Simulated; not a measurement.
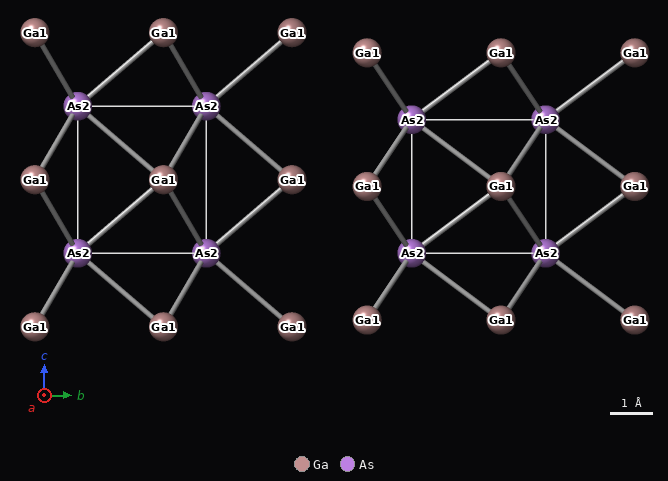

Two geometries of crystalline GaAs (a generated structure, set up in P-6m2), drawn at one scale. One is the start of a relaxation, the other its converged end. The picture is a ball-and-stick view of the cell of the calculation, seen along the a axis.

All numbers below come from Kohn-Sham DFT of a periodic cell, PBE0, built-in PAW. Settings: plane-wave cutoff 420 eV; k-point mesh 5 × 5 × 4; occupations fermi-dirac; smearing width 0.05 eV; no spin polarisation; cell and atoms relaxed; force threshold 0.01 eV/Å; at most 40 steps.

Which geometry has the lower energy?

Answer. The right one is the relaxed one. The run lets cell and atoms move. Over 4 accepted moves (5 points after the start) the energy falls by 99.2 meV per atom. All forces vanish by symmetry, so only the cell relaxes. Pressure: −2.81 GPa at the start and 0.00 GPa at the end. The SCF was repeated once at an unchanged geometry on a basis and grid sized afresh for the cell, which shifted the energy by 0.2 meV per atom at most. No atom moves by more than 0.005 Å relative to the cell. The volume changes by −1.5 %, with a = b 3.606 → 3.754 Å (+4.1 %), c 3.573 → 3.246 Å (−9.2 %). Some distances before and after: As2–As2 3.573 → 3.246 Å, Ga1–As2 2.744 → 2.708 Å. Among the angles between lasting bonds that change: Ga1–As2–Ga1 81.3° → 73.6°, As2–Ga1–As2 81.3° → 73.6°, As2–Ga1–As2 82.2° → 87.8°. The space group stays P-6m2 (No. 187).

Limits of the set-up: the k-point mesh may be coarse for a cell with partly filled bands.

Run time: a run of the PBE0 cell relaxation behind this (2 atoms in its input) took 91 s on 2 threads of Arm Neoverse V1, with a peak memory of 0.95 GiB. Launch command: `dft run input.yaml --threads 2 --pin off --max-ram 5632MiB --backend cpu --events-out ev --progress --plain --runs-dir out`. The host was shared, so the time is rough. The program was a development build.
